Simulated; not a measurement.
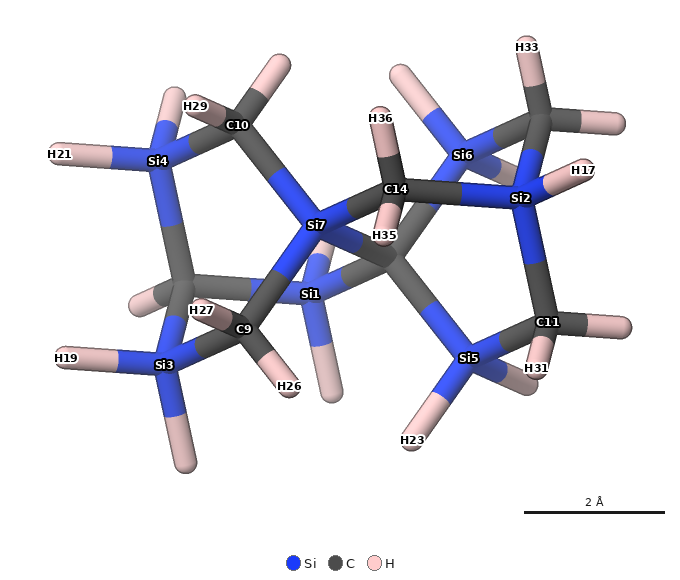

The input geometry (stick view of the molecule without its box, seen at a tilt; atoms are numbered from 1 in the order of the input). Bond lengths as drawn: C–H 1.09 Å, C–Si 1.89 to 1.91 Å and H–Si 1.49 Å.

# Geometry relaxation, with input and output: C7H22Si7 (part 1 of 2)

- system: C7H22Si7 (36 atoms in the cell)
- method: DFT PBE, scalar-relativistic, plane waves, PAW, no spin polarisation

The structure derives from an entry of the Crystallography Open Database. It belongs to a series of runs on one base structure; here: cluster of 14 atoms cut as a cube about point 0.26 0.45 0.45, cut bonds capped with H. Figures and captions count atoms from 1; the log counts them from 0 in places.

**The input**
```yaml
crystal:
  lattice:
    - [13.0, 0.0, 0.0]
    - [0.0, 14.2, 0.0]
    - [0.0, 0.0, 16.4]
  atoms:
    - { symbol: Si, position: [0.5, 0.437142276, 0.3523179294] }
    - { symbol: Si, position: [0.5, 0.437142276, 0.6616938339] }
    - { symbol: Si, position: [0.3810774342, 0.6257154479, 0.3523179294] }
    - { symbol: Si, position: [0.6189225658, 0.6257154479, 0.3523179294] }
    - { symbol: Si, position: [0.3810774342, 0.3742845521, 0.5070058817] }
    - { symbol: Si, position: [0.6189225658, 0.3742845521, 0.5070058817] }
    - { symbol: Si, position: [0.5, 0.562857724, 0.5070058817] }
    - { symbol: C, position: [0.5, 0.437142276, 0.4686038744] }
    - { symbol: C, position: [0.3810774342, 0.6257154479, 0.4686038744] }
    - { symbol: C, position: [0.6189225658, 0.6257154479, 0.4686038744] }
    - { symbol: C, position: [0.3810774342, 0.3742845521, 0.6232918267] }
    - { symbol: C, position: [0.6189225658, 0.3742845521, 0.6232918267] }
    - { symbol: C, position: [0.5, 0.562857724, 0.3139159222] }
    - { symbol: C, position: [0.5, 0.562857724, 0.6232918267] }
    - { symbol: H, position: [0.4063946027, 0.3876661973, 0.3220912427] }
    - { symbol: H, position: [0.5936053973, 0.3876661973, 0.3220912427] }
    - { symbol: H, position: [0.5, 0.437142276, 0.7525474924] }
    - { symbol: H, position: [0.2874720368, 0.5762393692, 0.3220912427] }
    - { symbol: H, position: [0.3810774342, 0.7246676053, 0.3220912427] }
    - { symbol: H, position: [0.7125279632, 0.5762393692, 0.3220912427] }
    - { symbol: H, position: [0.6189225658, 0.7246676053, 0.3220912427] }
    - { symbol: H, position: [0.3810774342, 0.2753323947, 0.4767791949] }
    - { symbol: H, position: [0.2874720368, 0.4237606308, 0.4767791949] }
    - { symbol: H, position: [0.6189225658, 0.2753323947, 0.4767791949] }
    - { symbol: H, position: [0.7125279632, 0.4237606308, 0.4767791949] }
    - { symbol: H, position: [0.3126010026, 0.589521538, 0.4907160144] }
    - { symbol: H, position: [0.3810774342, 0.6981032678, 0.4907160144] }
    - { symbol: H, position: [0.6873989974, 0.589521538, 0.4907160144] }
    - { symbol: H, position: [0.6189225658, 0.6981032678, 0.4907160144] }
    - { symbol: H, position: [0.3810774342, 0.3018967322, 0.6454039666] }
    - { symbol: H, position: [0.3126010026, 0.410478462, 0.6454039666] }
    - { symbol: H, position: [0.6189225658, 0.3018967322, 0.6454039666] }
    - { symbol: H, position: [0.6873989974, 0.410478462, 0.6454039666] }
    - { symbol: H, position: [0.5, 0.562857724, 0.2474525076] }
    - { symbol: H, position: [0.4315235684, 0.5990516339, 0.6454039666] }
    - { symbol: H, position: [0.5684764316, 0.5990516339, 0.6454039666] }
basis:
  ecutwfc: 420
kpoints:
  mp_grid: { grid: [1, 1, 1] }
hamiltonian:
  xc: pbe
scf:
  occupations: { method: gaussian, width: 0.05 }
output:
  forces: true
  eigenvalues: true
  populations: true
  write_density: true
  write_potential: true
  elf: true
  volumetric_format: npy
relax:
  adjacent_minimum: "off"
  f_tol: 0.03
  max_steps: 40
```

Hardware: 4 threads of Arm Neoverse V1, 24 GiB of memory available, shared host.

Launched with:
```bash
dft run input.yaml --threads 4 --pin off --max-ram 11264MiB --backend cpu --events-out ev --progress --plain --runs-dir out
```

**The program's output**
```
Engine: dft, aarch64-unknown-linux-gnu
Pseudopotentials: kind: paw
Pseudopotential: Si, paw, valence charge 4, recommended cutoff 420 eV (normal), Si.paw
Pseudopotential: C, paw, valence charge 4, recommended cutoff 420 eV (normal), C.paw
Pseudopotential: H, paw, valence charge 1, recommended cutoff 420 eV (normal), H.paw
Functional definition: PBE
  parameter kappa = 0.804
  parameter beta = 0.06672455060314922
  exchange = pbe_x(kappa = kappa, mu = beta*pi^2/3)
  correlation = pbe_c(beta = beta)
Crystal: 36 atoms, lattice volume = 3027.440 Å³
Basis set: ecut = 420 eV, 59187 PW (Γ), exchange–correlation on 180×192×240 points (8 copies of the dense FFT grid, shifted against one another)
Bands: 75, of which v1, the nominal top of the filled ones, is band 39 counted from 1 (38 counted from 0)
Symmetry: 2 space group operations
Space group: Pm (ITA 6), of the structure as read, at distance tolerance 1.4e-4 Å
k-points: 1
Non-local potential: Si, projectors of the file, l = 0: 2, l = 1: 2, l = 2: 2
Non-local potential: C, projectors of the file, l = 0: 2, l = 1: 2, l = 2: 1
Non-local potential: H, projectors of the file, l = 0: 2, l = 1: 1
PAW form: soft (Blöchl's): semilocal exchange-correlation on the pseudo side does not see the compensation charge
PAW one-centre angular grid: Si, 110 points (default); XC on 64 Gauss nodes
PAW one-centre angular grid: C, 110 points (default); XC on 64 Gauss nodes
PAW one-centre angular grid: H, 110 points (default); XC on 64 Gauss nodes
Initial density: superposition of atomic densities (neutral atoms: chi_scale 0, normalization atom), corrected by the library's trained network
Initial wavefunctions: pseudopotential atomic-orbital guess
Functional: x = pbe(κ = 0.804, μ = 0.2195149727645171), c = pbe(β = 0.06672455060314922)
SCF iter   1: F=—  HF=-6560.350763 eV  |F-HF|=—  |Δ(HF+E_count)|=         —  Δρ=1.53e-3  dr2=1.24e-1  ethr=1.77e-3  ⟨swp⟩=10.0  Hψ=517  notcnv=0  defer=7
preconditioner: auto → Resta (q_TF=auto, 1.483 Å⁻¹)  ε∞=1.3  [insulator: Δε(μ)=5.178 eV  Ē_g=11.042 eV  σ=0.050 eV  W_gap=1.00  n_scr=158 (ndim 8)  ℏωp=6.0 eV  f_vac=0.814  D(μ)=0.00/eV (n_scr^D=0)  ε∞_Penn≈1.3  vacuum switching on, ρ_ref=8.8e-3 e/Å³]
SCF iter   2: F=—  HF=-6560.359310 eV  |F-HF|=—  |Δ(HF+E_count)|=   8.55e-3  Δρ=7.74e-4  dr2=2.72e-2  ethr=1.59e-4  ⟨swp⟩=3.0  Hψ=136  notcnv=0  defer=28
SCF iter   3: F=—  HF=-6560.360915 eV  |F-HF|=—  |Δ(HF+E_count)|=   1.61e-3  Δρ=3.16e-4  dr2=3.03e-3  ethr=3.49e-5  ⟨swp⟩=2.0  Hψ=89  notcnv=0  defer=28
SCF iter   4: F=—  HF=-6560.367520 eV  |F-HF|=—  |Δ(HF+E_count)|=   6.60e-3  Δρ=8.93e-5  dr2=3.50e-4  ethr=3.88e-6  ⟨swp⟩=2.0  Hψ=112  notcnv=0  defer=28
SCF iter   5: F=—  HF=-6560.368154 eV  |F-HF|=—  |Δ(HF+E_count)|=   6.34e-4  Δρ=2.57e-5  dr2=2.23e-5  ethr=4.49e-7  ⟨swp⟩=2.0  Hψ=93  notcnv=0  defer=28
SCF iter   6: F=-6560.368208 eV  HF=-6560.368210 eV  |F-HF|=2.63e-6  |Δ(HF+E_count)|=   5.64e-5  Δρ=1.13e-5  dr2=5.86e-6  ethr=2.86e-8  ⟨swp⟩=31.0  Hψ=1049  notcnv=0
SCF 1 converged in 6 iterations: F = -6560.368208 eV  dr2 = 5.86e-6
  greatest PAW one-centre occupation: 0.649 electrons in one spin orbital (limit 2), on the C atom at site 13 (counted from 0), in its partial waves of l = 0
relax step   1: F+E_penalty+E_count = -6560.36820764 eV  Δ(F+E_penalty+E_count) = +0.000e0 eV  max|allowed force component| = 7.538e-1 eV/Å  Δτ_max = 0.0000 Å  (6 SCF iters, dr2 threshold 2.25e-5 eV, accepted)
Initial density: handed on by an earlier stage of this run
Initial wavefunctions: those handed on with the density
iter 1 solved again at ethr=2.20e-4 eV; its pass at ethr=3.10e-3 eV (dr2=1.71e-1 eV) is discarded
SCF iter   1: F=—  HF=-6560.492320 eV  |F-HF|=—  |Δ(HF+E_count)|=         —  Δρ=2.87e-3  dr2=1.77e-1  ethr=2.20e-4  ⟨swp⟩=1.0  Hψ=237  notcnv=0  defer=28
preconditioner: auto → Resta (q_TF=auto, 1.483 Å⁻¹)  ε∞=1.3  [insulator: Δε(μ)=5.392 eV  Ē_g=11.065 eV  σ=0.050 eV  W_gap=1.00  n_scr=158 (ndim 8)  ℏωp=6.0 eV  f_vac=0.818  D(μ)=0.00/eV (n_scr^D=0)  ε∞_Penn≈1.3  vacuum switching on, ρ_ref=8.9e-3 e/Å³]
SCF iter   2: F=—  HF=-6560.450139 eV  |F-HF|=—  |Δ(HF+E_count)|=   4.22e-2  Δρ=1.20e-3  dr2=2.28e-2  ethr=2.20e-4  ⟨swp⟩=3.0  Hψ=88  notcnv=0  defer=28
SCF iter   3: F=—  HF=-6560.449418 eV  |F-HF|=—  |Δ(HF+E_count)|=   7.21e-4  Δρ=4.04e-4  dr2=4.30e-3  ethr=2.92e-5  ⟨swp⟩=2.0  Hψ=108  notcnv=0  defer=28
SCF iter   4: F=—  HF=-6560.448833 eV  |F-HF|=—  |Δ(HF+E_count)|=   5.85e-4  Δρ=1.18e-4  dr2=2.77e-4  ethr=5.52e-6  ⟨swp⟩=2.0  Hψ=84  notcnv=0  defer=28
SCF iter   5: F=-6560.448847 eV  HF=-6560.448849 eV  |F-HF|=1.97e-6  |Δ(HF+E_count)|=   1.66e-5  Δρ=2.36e-5  dr2=1.49e-5  ethr=4.55e-8  ⟨swp⟩=29.0  Hψ=944  notcnv=0
SCF 2 converged in 5 iterations: F = -6560.448847 eV  dr2 = 1.49e-5
  greatest PAW one-centre occupation: 0.648 electrons in one spin orbital (limit 2), on the C atom at site 13 (counted from 0), in its partial waves of l = 0
relax step   2: F+E_penalty+E_count = -6560.44884741 eV  Δ(F+E_penalty+E_count) = -8.064e-2 eV  max|allowed force component| = 2.607e-1 eV/Å  Δτ_max = 0.0822 Å  (5 SCF iters, dr2 threshold 3.55e-5 eV, accepted)
SCF iter   1: F=—  HF=-6560.467541 eV  |F-HF|=—  |Δ(HF+E_count)|=         —  Δρ=8.60e-4  dr2=1.44e-2  ethr=2.12e-4  ⟨swp⟩=3.0  Hψ=150  notcnv=0  defer=28
preconditioner: auto → Resta (q_TF=auto, 1.483 Å⁻¹)  ε∞=1.3  [insulator: Δε(μ)=5.405 eV  Ē_g=11.075 eV  σ=0.050 eV  W_gap=1.00  n_scr=158 (ndim 8)  ℏωp=6.0 eV  f_vac=0.818  D(μ)=0.00/eV (n_scr^D=0)  ε∞_Penn≈1.3  vacuum switching on, ρ_ref=8.9e-3 e/Å³]
SCF iter   2: F=—  HF=-6560.464206 eV  |F-HF|=—  |Δ(HF+E_count)|=   3.34e-3  Δρ=3.68e-4  dr2=1.93e-3  ethr=1.84e-5  ⟨swp⟩=3.0  Hψ=134  notcnv=0  defer=28
SCF iter   3: F=—  HF=-6560.464360 eV  |F-HF|=—  |Δ(HF+E_count)|=   1.54e-4  Δρ=1.00e-4  dr2=2.76e-4  ethr=2.47e-6  ⟨swp⟩=3.0  Hψ=86  notcnv=0  defer=28
SCF iter   4: F=—  HF=-6560.464330 eV  |F-HF|=—  |Δ(HF+E_count)|=   2.99e-5  Δρ=3.16e-5  dr2=2.69e-5  ethr=3.53e-7  ⟨swp⟩=3.0  Hψ=103  notcnv=0  defer=28
SCF iter   5: F=-6560.464330 eV  HF=-6560.464330 eV  |F-HF|=2.98e-7  |Δ(HF+E_count)|=   1.55e-8  Δρ=6.90e-6  dr2=1.46e-6  ethr=5.45e-9  ⟨swp⟩=27.0  Hψ=876  notcnv=0
SCF 3 converged in 5 iterations: F = -6560.464330 eV  dr2 = 1.46e-6
relax step   3: F+E_penalty+E_count = -6560.46432985 eV  Δ(F+E_penalty+E_count) = -1.548e-2 eV  max|allowed force component| = 5.895e-2 eV/Å  Δτ_max = 0.0258 Å  (5 SCF iters, dr2 threshold 4.25e-6 eV, accepted)
SCF iter   1: F=—  HF=-6560.468265 eV  |F-HF|=—  |Δ(HF+E_count)|=         —  Δρ=7.34e-4  dr2=9.70e-3  ethr=1.50e-4  ⟨swp⟩=3.0  Hψ=149  notcnv=0  defer=28
preconditioner: auto → Resta (q_TF=auto, 1.483 Å⁻¹)  ε∞=1.3  [insulator: Δε(μ)=5.416 eV  Ē_g=11.089 eV  σ=0.050 eV  W_gap=1.00  n_scr=158 (ndim 8)  ℏωp=6.0 eV  f_vac=0.818  D(μ)=0.00/eV (n_scr^D=0)  ε∞_Penn≈1.3  vacuum switching on, ρ_ref=8.9e-3 e/Å³]
SCF iter   2: F=—  HF=-6560.466390 eV  |F-HF|=—  |Δ(HF+E_count)|=   1.87e-3  Δρ=3.25e-4  dr2=1.56e-3  ethr=1.24e-5  ⟨swp⟩=3.0  Hψ=121  notcnv=0  defer=28
SCF iter   3: F=—  HF=-6560.466293 eV  |F-HF|=—  |Δ(HF+E_count)|=   9.75e-5  Δρ=6.54e-5  dr2=1.30e-4  ethr=2.00e-6  ⟨swp⟩=3.0  Hψ=96  notcnv=0  defer=28
SCF iter   4: F=—  HF=-6560.466274 eV  |F-HF|=—  |Δ(HF+E_count)|=   1.83e-5  Δρ=1.88e-5  dr2=1.20e-5  ethr=1.67e-7  ⟨swp⟩=2.0  Hψ=85  notcnv=0  defer=28
SCF iter   5: F=—  HF=-6560.466451 eV  |F-HF|=—  |Δ(HF+E_count)|=   1.76e-4  Δρ=5.19e-6  dr2=7.73e-7  ethr=1.54e-8  ⟨swp⟩=2.0  Hψ=86  notcnv=0  defer=28
SCF iter   6: F=-6560.466451 eV  HF=-6560.466451 eV  |F-HF|=1.99e-8  |Δ(HF+E_count)|=   2.52e-7  Δρ=1.69e-6  dr2=9.66e-8  ethr=1.28e-10  ⟨swp⟩=21.0  Hψ=725  notcnv=0
SCF 4 converged in 6 iterations: F = -6560.466451 eV  dr2 = 9.66e-8
relax step   4: F+E_penalty+E_count = -6560.46645106 eV  Δ(F+E_penalty+E_count) = -2.121e-3 eV  max|allowed force component| = 1.399e-2 eV/Å  Δτ_max = 0.0283 Å  (6 SCF iters, accepted)
```

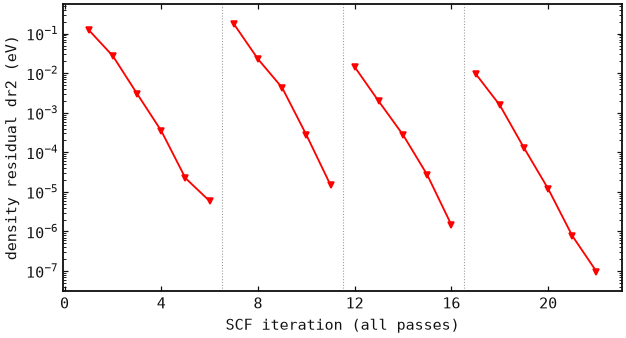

Convergence of the self-consistent field: density residual dr2 against the SCF iteration. The dotted lines part the SCF passes of the relaxation: geometry steps, rejected trials and re-solves on a re-selected basis. The passes take 6, 5, 5 and 6 iterations.

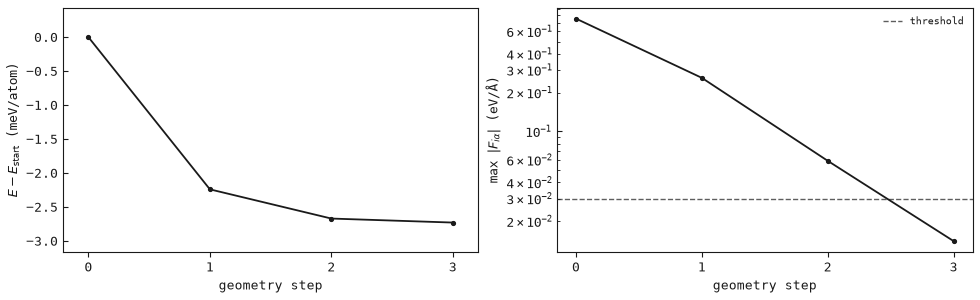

Progress of the relaxation, step by step (the first geometry is step 0 here and step 1 in the log).

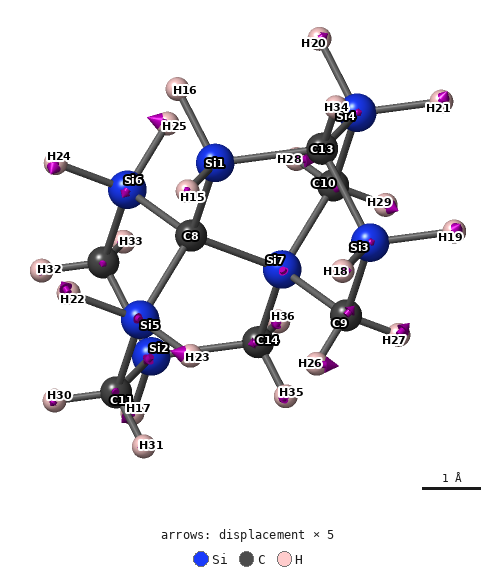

The starting structure with the displacements as pink arrows, magnified 5 times (ball-and-stick view of the molecule without its box, seen at a tilt). The two geometries are laid on each other by the best rigid fit. The largest moves after the best rigid fit, 0.081 Å, are those of H23, H25, H26 and H28. By element the largest moves are H 0.081 Å, Si 0.047 Å, C 0.046 Å. Among the contacts that change: Si7–C8 1.893 → 1.909 Å, Si1–C8 1.907 → 1.893 Å, Si3–C9 1.907 → 1.896 Å, Si1–H15 1.490 → 1.501 Å. Among the angles that change: H35–C14–H36 109.5° → 106.7°, Si5–C8–Si6 109.5° → 106.7°, C9–Si7–C10 109.5° → 106.7°. After 3 geometry steps the energy has fallen by 0.098 eV. Largest force component: 0.75 eV/Å at the start, 0.014 eV/Å at the end. (Atoms are counted from 1 in the order of the input.)

```
WARN: The output density's exchange-correlation potential varies sharply where the density is thin. Do not read a vacuum level from v_tot or v_xc, or from such a field of the output density. On a cell that repeats whose density bears no net charge and no dipole along the vacuum's axis use v_es (v_loc + v_h of the components); under efield.dipole_correction with no amplitude use v_es + v_field, which holds any external_charges[].barrier, or the levels of the report's work_function block, which leave it out; under a non-zero efield.amplitude the vacuum is tilted and has no level; on a cell that repeats and bears such a dipole with no correction it is tilted too, and efield.dipole_correction with no amplitude gives each side of its ramp a level where efield: is served; in a cell that repeats whose density bears a net charge (total_charge, or a fill off its count) it is curved and has none; of a slab under crystal.periodic whose density bears no net charge use v_es, which has a level on each side, short of where the two are joined; of another it falls or rises all the way out and has none; of a slab beside external_charges read slab_vacuum_level instead, which it has where they leave it neutral. The grid or the basis barely resolves most such structure, and the values can differ between equally converged runs; as a rule a tighter scf.convergence.dr2_threshold does not remove it. Where the density itself ripples (under the LDA too) a higher basis.ecutwfc lessens it. The files hold the spikes' plane waves up to the density's cutoff. Files: v_tot_of_output_density and the like, and their columns of v_z.tsv (output.write_potential); v_xc_of_output_density and the like, and their columns of v_comp_z.tsv (output.write_potential_components). Measured: with its Gaussian average of σ = 0.25 Å subtracted twice, the exchange-correlation potential is over 0.1 eV at 634 of the grid points where the equally averaged density (valence and model cores) is under 1e-3 e/Å³, and 0.953 eV at the most among them, at an averaged density of 5.5e-6 e/Å³. The input density's (outcome.potential() and, of a run that writes arrays, v_tot and v_xc) is over 0.1 eV, so measured, at 620 points of its own thin density, 0.920 eV at the most. See output.write_potential in the manual, Limitations
SCF converged after 6 iterations
Free energy (F): -6560.466451 eV
Harris-Foulkes:  -6560.466451 eV  (|F-HF|=1.99e-8)
Internal energy: -6560.466451 eV  (E = F + TS)
E sigma→0 (E₀):  -6560.466451 eV
Fermi energy:    -2.930471 eV
--- Per-component energies (eV) ---
  E_band       = -765.473917
  E_kinetic    = 1230.615105
  E_local      = -13248.784895  (includes V_loc(G=0)·N_el)
  E_nonlocal   = 402.481715
  E_hartree    = 5967.278219
  E_xc         = -924.708391
  E_vxc        = -1003.816548  (∫ρ·V_xc dr)
  E_paw        = -4297.664893  (= ΣΔE_a)
  E_vpaw       = -80.496425  (= ΣTr[D̂ρ^β])
  E_aug_tail   = -0.028422  (compensation charges beyond the density's cutoff)
  E_ewald      = 4310.345112
  E_smearing   = -0.000000  (= −TS)
  E_closure    = 0.000000  (closes the sum)
  Σ components = -6560.466451   (vs F -6560.466451, Δ=0.00e0)
--- Forces (eV/Å), atoms counted from 1 ---
  atom   1  Si     0.00000000     0.00574634     0.01182205
  atom   2  Si     0.00000000     0.00267868    -0.00383437
  atom   3  Si     0.00689462    -0.00504571    -0.00228698
  atom   4  Si    -0.00689462    -0.00504571    -0.00228698
  atom   5  Si    -0.00284502     0.00207910     0.00092915
  atom   6  Si     0.00284502     0.00207910     0.00092915
  atom   7  Si     0.00000000    -0.00217239     0.00175921
  atom   8  C      0.00000000     0.00685626    -0.00562318
  atom   9  C     -0.00037316     0.00390757    -0.00104742
  atom  10  C      0.00037316     0.00390757    -0.00104742
  atom  11  C      0.00196429    -0.00293339    -0.00303136
  atom  12  C     -0.00196429    -0.00293339    -0.00303136
  atom  13  C      0.00000000     0.00501233     0.00135715
  atom  14  C      0.00000000     0.00504814    -0.00145968
  atom  15  H      0.00108947    -0.00431358    -0.00009762
  atom  16  H     -0.00108947    -0.00431358    -0.00009762
  atom  17  H      0.00000000    -0.00160524    -0.00038069
  atom  18  H      0.00163485    -0.00102196     0.00094477
  atom  19  H     -0.00372217     0.00181531     0.00054794
  atom  20  H     -0.00163485    -0.00102196     0.00094477
  atom  21  H      0.00372217     0.00181531     0.00054794
  atom  22  H      0.00292138    -0.00171747    -0.00250964
  atom  23  H      0.00177990    -0.00621148     0.00189223
  atom  24  H     -0.00292138    -0.00171747    -0.00250964
  atom  25  H     -0.00177990    -0.00621148     0.00189223
  atom  26  H      0.00626218     0.01128539    -0.00075276
  atom  27  H     -0.00112840    -0.01399295     0.00226799
  atom  28  H     -0.00626218     0.01128539    -0.00075276
  atom  29  H      0.00112840    -0.01399295     0.00226799
  atom  30  H     -0.00702696     0.01110695    -0.00166687
  atom  31  H      0.00767008    -0.00401349     0.00205338
  atom  32  H      0.00702696     0.01110695    -0.00166687
  atom  33  H     -0.00767008    -0.00401349     0.00205338
  atom  34  H      0.00000000     0.00068523     0.00357966
  atom  35  H      0.01223604    -0.00212862    -0.00088587
  atom  36  H     -0.01223604    -0.00212862    -0.00088587
  max |Σ_I F_I| component: 1.19e-4 eV/Å
--- Band table (eV) ---
```

Run time: the PBE relaxation behind this (36 atoms in its input) needed 29 s on 4 threads of Arm Neoverse V1. The machine was shared, and the program was a development build.
